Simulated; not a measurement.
Single-point calculation, with input and output: YbS (part 2 of 3)

The same run, continued: YbS (slab, 10 atoms in the cell); DFT, PBE, plane waves, PAW, no spin polarisation; cutoff 420 eV, 9×6×1 k-mesh, Gaussian smearing of 0.1 eV. Some settings of this run were made unusual or wrong on purpose.

Geometry of the input (Å; fractional positions):
```
3.9470  0.0000  0.0000
0.0000  5.5820  0.0000
0.0000  0.0000  22.8941
Yb 0.5000  0.0000  0.3276
S  0.5000  0.5000  0.3276
Yb 0.0000  0.5000  0.4138
S  0.0000  0.0000  0.4138
Yb 0.5000  0.0000  0.5000
S  0.5000  0.5000  0.5000
Yb 0.0000  0.5000  0.5862
S  0.0000  0.0000  0.5862
Yb 0.5000  0.0000  0.6724
S  0.5000  0.5000  0.6724
```

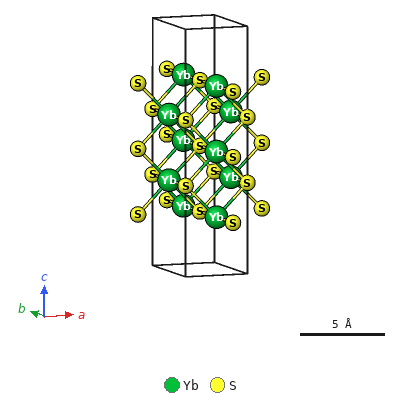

*The structure as given in the input (ball-and-stick view of the cell of the calculation, with the vacuum cut short, seen slightly off an axis; bonded neighbours outside the cell are drawn too).*

### Log, continued
```
SCF iter   1: F=—  HF=-73503.653964 eV  |F-HF|=—  |Δ(HF+E_count)|=         —  Δρ=7.12e-3  dr2=3.69e-1  ethr=1.77e-3  p=0.000 e·Å  D=8.46e-14 V/Å  ΔV_dip=-0.00 eV  dr2_dipole=2.07e-9  V_vac-E_F(+/−)=2.88/2.88 eV  ⟨swp⟩=8.1  Hψ=7854  notcnv=0  defer=2
efield: sawtooth ramp at fractional position 0.9800 (placed from the atoms, in the widest stretch of the axis that holds none; the zero of the levels goes with the place), width 0.0400; the density the first Hamiltonian is built on has a dipole p = 0.000 e·Å; the dipole correction subtracts the counter field D = 8.46e-14 V/Å, which shifts the + side's vacuum level by -0.00 eV against the − side's; the planar-averaged density in the ramp window peaks in size at 8.6e-6 e/Å³
preconditioner: auto → LDOS  [metal: Δε(μ)=0.085 eV  Ē_g=9.642 eV  σ=0.100 eV  W_gap=0.41  n_scr=96 (ndim 8)  ℏωp=19.6 eV  f_vac=0.520  D(μ)=4.64/eV (n_scr^D=18)  β→1.0]
SCF iter   2: F=—  HF=-73505.844471 eV  |F-HF|=—  |Δ(HF+E_count)|=    2.19e0  Δρ=1.86e-1  dr2=2.44e2  ethr=2.46e-4  p=0.000 e·Å  D=1.17e-5 V/Å  ΔV_dip=-0.00 eV  dr2_dipole=3.59e-7  V_vac-E_F(+/−)=1.47/1.47 eV  ⟨swp⟩=4.0  Hψ=4454  notcnv=0  defer=169  recentre
SCF iter   3: F=—  HF=-73503.644862 eV  |F-HF|=—  |Δ(HF+E_count)|=    2.20e0  Δρ=6.33e-3  dr2=2.99e-1  ethr=2.46e-4  p=0.000 e·Å  D=5.64e-7 V/Å  ΔV_dip=-0.00 eV  dr2_dipole=2.42e-9  V_vac-E_F(+/−)=2.86/2.86 eV  ⟨swp⟩=3.9  Hψ=4694  notcnv=0  defer=63
SCF iter   4: F=—  HF=-73503.632668 eV  |F-HF|=—  |Δ(HF+E_count)|=   1.22e-2  Δρ=5.28e-3  dr2=2.29e-1  ethr=1.99e-4  p=-0.000 e·Å  D=-2.02e-6 V/Å  ΔV_dip=0.00 eV  dr2_dipole=7.05e-9  V_vac-E_F(+/−)=2.83/2.83 eV  ⟨swp⟩=1.1  Hψ=2083  notcnv=0  defer=75
SCF iter   5: F=—  HF=-73503.618528 eV  |F-HF|=—  |Δ(HF+E_count)|=   1.41e-2  Δρ=4.52e-3  dr2=1.55e-1  ethr=1.52e-4  p=-0.000 e·Å  D=-2.36e-6 V/Å  ΔV_dip=0.00 eV  dr2_dipole=8.12e-9  V_vac-E_F(+/−)=2.75/2.75 eV  ⟨swp⟩=1.4  Hψ=1651  notcnv=0  defer=75
SCF iter   6: F=—  HF=-73503.604540 eV  |F-HF|=—  |Δ(HF+E_count)|=   1.40e-2  Δρ=3.05e-3  dr2=7.31e-2  ethr=1.04e-4  p=-0.000 e·Å  D=-2.05e-6 V/Å  ΔV_dip=0.00 eV  dr2_dipole=4.35e-9  V_vac-E_F(+/−)=2.65/2.65 eV  ⟨swp⟩=1.7  Hψ=1740  notcnv=0  defer=75
SCF iter   7: F=—  HF=-73503.601846 eV  |F-HF|=—  |Δ(HF+E_count)|=   2.69e-3  Δρ=2.56e-3  dr2=4.85e-2  ethr=4.87e-5  p=0.000 e·Å  D=2.90e-6 V/Å  ΔV_dip=-0.00 eV  dr2_dipole=3.33e-8  V_vac-E_F(+/−)=2.59/2.59 eV  ⟨swp⟩=1.4  Hψ=1643  notcnv=0  defer=75
SCF iter   8: F=—  HF=-73503.600913 eV  |F-HF|=—  |Δ(HF+E_count)|=   9.33e-4  Δρ=2.24e-3  dr2=3.99e-2  ethr=3.23e-5  p=0.000 e·Å  D=2.03e-6 V/Å  ΔV_dip=-0.00 eV  dr2_dipole=8.37e-9  V_vac-E_F(+/−)=2.58/2.58 eV  ⟨swp⟩=1.1  Hψ=1641  notcnv=0  defer=75
SCF iter   9: F=—  HF=-73503.600433 eV  |F-HF|=—  |Δ(HF+E_count)|=   4.80e-4  Δρ=2.04e-3  dr2=3.32e-2  ethr=2.66e-5  p=0.000 e·Å  D=1.29e-6 V/Å  ΔV_dip=-0.00 eV  dr2_dipole=6.64e-9  V_vac-E_F(+/−)=2.58/2.58 eV  ⟨swp⟩=1.2  Hψ=1643  notcnv=0  defer=75
SCF iter  10: F=—  HF=-73503.599204 eV  |F-HF|=—  |Δ(HF+E_count)|=   1.23e-3  Δρ=1.38e-3  dr2=1.51e-2  ethr=2.21e-5  p=-0.000 e·Å  D=-6.01e-7 V/Å  ΔV_dip=0.00 eV  dr2_dipole=8.07e-11  V_vac-E_F(+/−)=2.57/2.57 eV  ⟨swp⟩=1.1  Hψ=1637  notcnv=0  defer=75
SCF iter  11: F=—  HF=-73503.598575 eV  |F-HF|=—  |Δ(HF+E_count)|=   6.29e-4  Δρ=6.91e-4  dr2=2.55e-3  ethr=1.01e-5  p=-0.000 e·Å  D=-1.45e-6 V/Å  ΔV_dip=0.00 eV  dr2_dipole=8.06e-8  V_vac-E_F(+/−)=2.54/2.54 eV  ⟨swp⟩=1.6  Hψ=2217  notcnv=0  defer=152
SCF iter  12: F=—  HF=-73503.598216 eV  |F-HF|=—  |Δ(HF+E_count)|=   3.59e-4  Δρ=1.55e-4  dr2=1.03e-4  ethr=1.70e-6  p=-0.000 e·Å  D=-3.32e-7 V/Å  ΔV_dip=0.00 eV  dr2_dipole=4.73e-9  V_vac-E_F(+/−)=2.52/2.52 eV  ⟨swp⟩=2.0  Hψ=2698  notcnv=0  defer=161
SCF iter  13: F=—  HF=-73503.598231 eV  |F-HF|=—  |Δ(HF+E_count)|=   1.47e-5  Δρ=3.44e-4  dr2=6.60e-4  ethr=6.89e-8  p=0.000 e·Å  D=1.05e-6 V/Å  ΔV_dip=-0.00 eV  dr2_dipole=2.25e-9  V_vac-E_F(+/−)=2.51/2.51 eV  ⟨swp⟩=2.2  Hψ=3298  notcnv=0  defer=161
SCF iter  14: F=—  HF=-73503.598219 eV  |F-HF|=—  |Δ(HF+E_count)|=   1.19e-5  Δρ=2.89e-4  dr2=4.89e-4  ethr=6.89e-8  p=0.000 e·Å  D=1.19e-8 V/Å  ΔV_dip=-0.00 eV  dr2_dipole=1.87e-11  V_vac-E_F(+/−)=2.51/2.51 eV  ⟨swp⟩=1.0  Hψ=1628  notcnv=0  defer=161
SCF iter  15: F=—  HF=-73503.598187 eV  |F-HF|=—  |Δ(HF+E_count)|=   3.12e-5  Δρ=3.22e-5  dr2=1.11e-5  ethr=6.89e-8  p=-0.000 e·Å  D=-6.00e-7 V/Å  ΔV_dip=0.00 eV  dr2_dipole=1.61e-9  V_vac-E_F(+/−)=2.51/2.51 eV  ⟨swp⟩=2.0  Hψ=2329  notcnv=0  defer=161
SCF iter  16: F=—  HF=-73503.598380 eV  |F-HF|=—  |Δ(HF+E_count)|=   1.92e-4  Δρ=4.64e-5  dr2=1.36e-5  ethr=7.40e-9  p=-0.000 e·Å  D=-5.78e-7 V/Å  ΔV_dip=0.00 eV  dr2_dipole=4.21e-10  V_vac-E_F(+/−)=2.51/2.51 eV  ⟨swp⟩=2.0  Hψ=2852  notcnv=0  defer=161
SCF iter  17: F=—  HF=-73503.598380 eV  |F-HF|=—  |Δ(HF+E_count)|=   5.22e-7  Δρ=3.26e-5  dr2=6.45e-6  ethr=7.40e-9  p=0.000 e·Å  D=3.99e-7 V/Å  ΔV_dip=-0.00 eV  dr2_dipole=1.01e-10  V_vac-E_F(+/−)=2.51/2.51 eV  ⟨swp⟩=2.0  Hψ=2077  notcnv=0  defer=161
SCF iter  18: F=—  HF=-73503.598380 eV  |F-HF|=—  |Δ(HF+E_count)|=   8.58e-8  Δρ=1.35e-5  dr2=1.06e-6  ethr=4.30e-9  p=-0.000 e·Å  D=-6.43e-9 V/Å  ΔV_dip=0.00 eV  dr2_dipole=5.11e-10  V_vac-E_F(+/−)=2.51/2.51 eV  ⟨swp⟩=1.0  Hψ=1628  notcnv=0  defer=161
SCF iter  19: F=—  HF=-73503.598380 eV  |F-HF|=—  |Δ(HF+E_count)|=   1.03e-9  Δρ=2.61e-6  dr2=3.58e-8  ethr=7.07e-10  p=0.000 e·Å  D=5.63e-7 V/Å  ΔV_dip=-0.00 eV  dr2_dipole=1.48e-9  V_vac-E_F(+/−)=2.52/2.52 eV  ⟨swp⟩=1.6  Hψ=2046  notcnv=0  defer=161
SCF iter  20: F=—  HF=-73503.598380 eV  |F-HF|=—  |Δ(HF+E_count)|=   7.57e-9  Δρ=2.41e-6  dr2=3.46e-8  ethr=2.39e-11  p=-0.000 e·Å  D=-4.37e-7 V/Å  ΔV_dip=0.00 eV  dr2_dipole=1.44e-9  V_vac-E_F(+/−)=2.52/2.52 eV  ⟨swp⟩=2.0  Hψ=2994  notcnv=0  defer=161
SCF iter  21: F=—  HF=-73503.598380 eV  |F-HF|=—  |Δ(HF+E_count)|=  4.37e-10  Δρ=1.33e-6  dr2=1.11e-8  ethr=2.31e-11  p=0.000 e·Å  D=2.14e-7 V/Å  ΔV_dip=-0.00 eV  dr2_dipole=3.63e-11  V_vac-E_F(+/−)=2.52/2.52 eV  ⟨swp⟩=2.0  Hψ=2055  notcnv=0  defer=161
SCF iter  22: F=—  HF=-73503.598380 eV  |F-HF|=—  |Δ(HF+E_count)|=  4.07e-10  Δρ=5.02e-7  dr2=1.58e-9  ethr=7.42e-12  p=0.000 e·Å  D=6.09e-8 V/Å  ΔV_dip=-0.00 eV  dr2_dipole=1.73e-11  V_vac-E_F(+/−)=2.52/2.52 eV  ⟨swp⟩=2.3  Hψ=2442  notcnv=0  defer=161
SCF iter  23: F=—  HF=-73503.598380 eV  |F-HF|=—  |Δ(HF+E_count)|=  1.46e-11  Δρ=6.32e-7  dr2=2.46e-9  ethr=1.05e-12  p=0.000 e·Å  D=5.40e-10 V/Å  ΔV_dip=-0.00 eV  dr2_dipole=9.30e-13  V_vac-E_F(+/−)=2.52/2.52 eV  ⟨swp⟩=1.9  Hψ=2283  notcnv=0  defer=161
SCF iter  24: F=—  HF=-73503.598380 eV  |F-HF|=—  |Δ(HF+E_count)|=  3.64e-10  Δρ=1.78e-7  dr2=1.86e-10  ethr=1.05e-12  p=-0.000 e·Å  D=-8.92e-9 V/Å  ΔV_dip=0.00 eV  dr2_dipole=2.02e-13  V_vac-E_F(+/−)=2.52/2.52 eV  ⟨swp⟩=2.1  Hψ=2229  notcnv=0  defer=161
SCF iter  25: F=—  HF=-73503.598380 eV  |F-HF|=—  |Δ(HF+E_count)|=  8.73e-11  Δρ=1.10e-7  dr2=7.33e-11  ethr=1.24e-13 (applied; sched 1.00e-12)  p=-0.000 e·Å  D=-8.33e-9 V/Å  ΔV_dip=0.00 eV  dr2_dipole=6.10e-13  V_vac-E_F(+/−)=2.52/2.52 eV  ⟨swp⟩=1.9  Hψ=2503  notcnv=0  defer=164
SCF iter  26: F=—  HF=-73503.598380 eV  |F-HF|=—  |Δ(HF+E_count)|=  4.37e-11  Δρ=8.77e-8  dr2=4.17e-11  ethr=4.89e-14 (applied; sched 1.00e-12)  p=0.000 e·Å  D=3.72e-9 V/Å  ΔV_dip=-0.00 eV  dr2_dipole=1.63e-13  V_vac-E_F(+/−)=2.52/2.52 eV  ⟨swp⟩=2.0  Hψ=2618  notcnv=0  defer=164
SCF iter  27: F=—  HF=-73503.598380 eV  |F-HF|=—  |Δ(HF+E_count)|=  1.46e-11  Δρ=4.06e-8  dr2=8.19e-12  ethr=2.78e-14 (applied; sched 1.00e-12)  p=-0.000 e·Å  D=-4.25e-9 V/Å  ΔV_dip=0.00 eV  dr2_dipole=9.66e-14  V_vac-E_F(+/−)=2.52/2.52 eV  ⟨swp⟩=2.0  Hψ=2311  notcnv=0  defer=165
SCF iter  28: F=—  HF=-73503.598380 eV  |F-HF|=—  |Δ(HF+E_count)|=    0.00e0  Δρ=1.21e-8  dr2=6.39e-13  ethr=5.46e-15 (applied; sched 1.00e-12)  p=-0.000 e·Å  D=-3.07e-10 V/Å  ΔV_dip=0.00 eV  dr2_dipole=7.52e-15  V_vac-E_F(+/−)=2.52/2.52 eV  ⟨swp⟩=2.2  Hψ=2788  notcnv=0  defer=172
SCF iter  29: F=—  HF=-73503.598380 eV  |F-HF|=—  |Δ(HF+E_count)|=    0.00e0  Δρ=1.04e-8  dr2=7.40e-13  ethr=4.26e-16 (applied; sched 1.00e-12)  p=-0.000 e·Å  D=-1.31e-9 V/Å  ΔV_dip=0.00 eV  dr2_dipole=7.28e-14  V_vac-E_F(+/−)=2.52/2.52 eV  ⟨swp⟩=2.5  Hψ=3190  notcnv=0  defer=172
SCF iter  30: F=—  HF=-73503.598380 eV  |F-HF|=—  |Δ(HF+E_count)|=  5.82e-11  Δρ=6.97e-9  dr2=2.65e-13  ethr=4.93e-16 (applied; sched 1.00e-12)  p=0.000 e·Å  D=1.64e-9 V/Å  ΔV_dip=-0.00 eV  dr2_dipole=6.24e-17  V_vac-E_F(+/−)=2.52/2.52 eV  ⟨swp⟩=2.0  Hψ=2190  notcnv=0  defer=172
SCF iter  31: F=—  HF=-73503.598380 eV  |F-HF|=—  |Δ(HF+E_count)|=  5.82e-11  Δρ=5.13e-9  dr2=1.78e-13  ethr=1.77e-16 (applied; sched 1.00e-12)  p=0.000 e·Å  D=8.11e-10 V/Å  ΔV_dip=-0.00 eV  dr2_dipole=1.07e-14  V_vac-E_F(+/−)=2.52/2.52 eV  ⟨swp⟩=2.4  Hψ=2590  notcnv=0  defer=172
SCF iter  32: F=—  HF=-73503.598380 eV  |F-HF|=—  |Δ(HF+E_count)|=  8.73e-11  Δρ=1.67e-9  dr2=2.33e-14  ethr=1.19e-16 (applied; sched 1.00e-12)  p=0.000 e·Å  D=5.87e-10 V/Å  ΔV_dip=-0.00 eV  dr2_dipole=2.11e-15  V_vac-E_F(+/−)=2.52/2.52 eV  ⟨swp⟩=1.6  Hψ=1967  notcnv=0  defer=172
SCF iter  33: F=—  HF=-73503.598380 eV  |F-HF|=—  |Δ(HF+E_count)|=  7.28e-11  Δρ=1.65e-9  dr2=2.17e-14  ethr=1.55e-17 (applied; sched 1.00e-12)  p=0.000 e·Å  D=2.28e-10 V/Å  ΔV_dip=-0.00 eV  dr2_dipole=1.27e-16  V_vac-E_F(+/−)=2.52/2.52 eV  ⟨swp⟩=2.5  Hψ=3126  notcnv=0  defer=172
SCF iter  34: F=—  HF=-73503.598380 eV  |F-HF|=—  |Δ(HF+E_count)|=  1.46e-11  Δρ=9.69e-10  dr2=7.13e-15  ethr=1.45e-17 (applied; sched 1.00e-12)  p=-0.000 e·Å  D=-6.66e-11 V/Å  ΔV_dip=0.00 eV  dr2_dipole=5.54e-16  V_vac-E_F(+/−)=2.52/2.52 eV  ⟨swp⟩=1.9  Hψ=2304  notcnv=0  defer=172
SCF iter  35: F=—  HF=-73503.598380 eV  |F-HF|=—  |Δ(HF+E_count)|=  5.82e-11  Δρ=3.24e-10  dr2=1.04e-15  ethr=4.75e-18 (applied; sched 1.00e-12)  p=-0.000 e·Å  D=-8.32e-11 V/Å  ΔV_dip=0.00 eV  dr2_dipole=9.37e-17  V_vac-E_F(+/−)=2.52/2.52 eV  ⟨swp⟩=1.9  Hψ=2130  notcnv=0  defer=172
SCF iter  36: F=—  HF=-73503.598380 eV  |F-HF|=—  |Δ(HF+E_count)|=  4.37e-11  Δρ=3.90e-10  dr2=1.08e-15  ethr=9.19e-19 (applied; sched 1.00e-12)  p=-0.000 e·Å  D=-3.82e-11 V/Å  ΔV_dip=0.00 eV  dr2_dipole=1.55e-16  V_vac-E_F(+/−)=2.52/2.52 eV  ⟨swp⟩=2.0  Hψ=2463  notcnv=0  defer=172
SCF iter  37: F=—  HF=-73503.598380 eV  |F-HF|=—  |Δ(HF+E_count)|=  2.91e-11  Δρ=1.29e-10  dr2=9.85e-17  ethr=9.19e-19 (applied; sched 1.00e-12)  p=-0.000 e·Å  D=-1.93e-11 V/Å  ΔV_dip=0.00 eV  dr2_dipole=4.15e-18  V_vac-E_F(+/−)=2.52/2.52 eV  ⟨swp⟩=2.3  Hψ=2400  notcnv=0  defer=172
SCF iter  38: F=—  HF=-73503.598380 eV  |F-HF|=—  |Δ(HF+E_count)|=  1.31e-10  Δρ=1.00e-10  dr2=4.56e-17  ethr=9.19e-19 (applied; sched 1.00e-12)  p=-0.000 e·Å  D=-2.78e-12 V/Å  ΔV_dip=0.00 eV  dr2_dipole=8.19e-20  V_vac-E_F(+/−)=2.52/2.52 eV  ⟨swp⟩=1.4  Hψ=1825  notcnv=0  defer=172
SCF iter  39: F=—  HF=-73503.598380 eV  |F-HF|=—  |Δ(HF+E_count)|=  1.16e-10  Δρ=8.13e-11  dr2=4.21e-17  ethr=9.19e-19 (applied; sched 1.00e-12)  p=0.000 e·Å  D=1.26e-11 V/Å  ΔV_dip=-0.00 eV  dr2_dipole=1.60e-18  V_vac-E_F(+/−)=2.52/2.52 eV  ⟨swp⟩=1.4  Hψ=1780  notcnv=0  defer=172
SCF iter  40: F=—  HF=-73503.598380 eV  |F-HF|=—  |Δ(HF+E_count)|=  4.37e-11  Δρ=2.48e-11  dr2=4.23e-18  ethr=9.19e-19 (applied; sched 1.00e-12)  p=0.000 e·Å  D=7.57e-12 V/Å  ΔV_dip=-0.00 eV  dr2_dipole=5.75e-19  V_vac-E_F(+/−)=2.52/2.52 eV  ⟨swp⟩=1.1  Hψ=1705  notcnv=0  defer=172
SCF iter  41: F=—  HF=-73503.598380 eV  |F-HF|=—  |Δ(HF+E_count)|=  2.91e-11  Δρ=3.09e-11  dr2=5.24e-18  ethr=9.19e-19 (applied; sched 1.00e-12)  p=0.000 e·Å  D=1.66e-13 V/Å  ΔV_dip=-0.00 eV  dr2_dipole=1.00e-20  V_vac-E_F(+/−)=2.52/2.52 eV  ⟨swp⟩=1.3  Hψ=1670  notcnv=0  defer=172
SCF iter  42: F=—  HF=-73503.598380 eV  |F-HF|=—  |Δ(HF+E_count)|=  4.37e-11  Δρ=5.75e-12  dr2=1.93e-19  ethr=9.19e-19 (applied; sched 1.00e-12)  p=-0.000 e·Å  D=-1.02e-12 V/Å  ΔV_dip=0.00 eV  dr2_dipole=1.89e-24  V_vac-E_F(+/−)=2.52/2.52 eV  ⟨swp⟩=1.1  Hψ=1629  notcnv=0  defer=172
SCF iter  43: F=—  HF=-73503.598380 eV  |F-HF|=—  |Δ(HF+E_count)|=  2.91e-11  Δρ=2.08e-12  dr2=2.17e-20  ethr=9.19e-19 (applied; sched 1.00e-12)  p=-0.000 e·Å  D=-4.54e-13 V/Å  ΔV_dip=0.00 eV  dr2_dipole=1.31e-24  V_vac-E_F(+/−)=2.52/2.52 eV  ⟨swp⟩=1.1  Hψ=1629  notcnv=0  defer=172
SCF iter  44: F=—  HF=-73503.598380 eV  |F-HF|=—  |Δ(HF+E_count)|=  2.91e-11  Δρ=4.96e-12  dr2=1.35e-19  ethr=1.00e-12  p=-0.000 e·Å  D=-3.45e-13 V/Å  ΔV_dip=0.00 eV  dr2_dipole=3.26e-22  V_vac-E_F(+/−)=2.52/2.52 eV  ⟨swp⟩=12.5  Hψ=5172  notcnv=0  recentre
SCF iter  45: F=—  HF=-73503.598380 eV  |F-HF|=—  |Δ(HF+E_count)|=  1.46e-11  Δρ=4.65e-12  dr2=1.13e-19  ethr=9.19e-19 (applied; sched 1.00e-12)  p=-0.000 e·Å  D=-2.43e-13 V/Å  ΔV_dip=0.00 eV  dr2_dipole=6.06e-24  V_vac-E_F(+/−)=2.52/2.52 eV  ⟨swp⟩=1.0  Hψ=1628  notcnv=0  defer=141
SCF iter  46: F=—  HF=-73503.598380 eV  |F-HF|=—  |Δ(HF+E_count)|=    0.00e0  Δρ=2.85e-12  dr2=4.27e-20  ethr=9.19e-19 (applied; sched 1.00e-12)  p=-0.000 e·Å  D=-1.88e-13 V/Å  ΔV_dip=0.00 eV  dr2_dipole=5.35e-23  V_vac-E_F(+/−)=2.52/2.52 eV  ⟨swp⟩=1.0  Hψ=1628  notcnv=0  defer=141
```

Of two timed runs behind this (inputs of 10 atoms), the shorter took 2 min of wall time and the longer 3.6 min, on 2 threads of Arm Neoverse V1. Among them: PBE single point, 2 min. Launch command: `dft run input.yaml --threads 2 --pin off --max-ram 5632MiB --backend cpu --events-out ev --progress --plain --runs-dir out`. The hosts were shared, so the times are rough. The program was a development build.
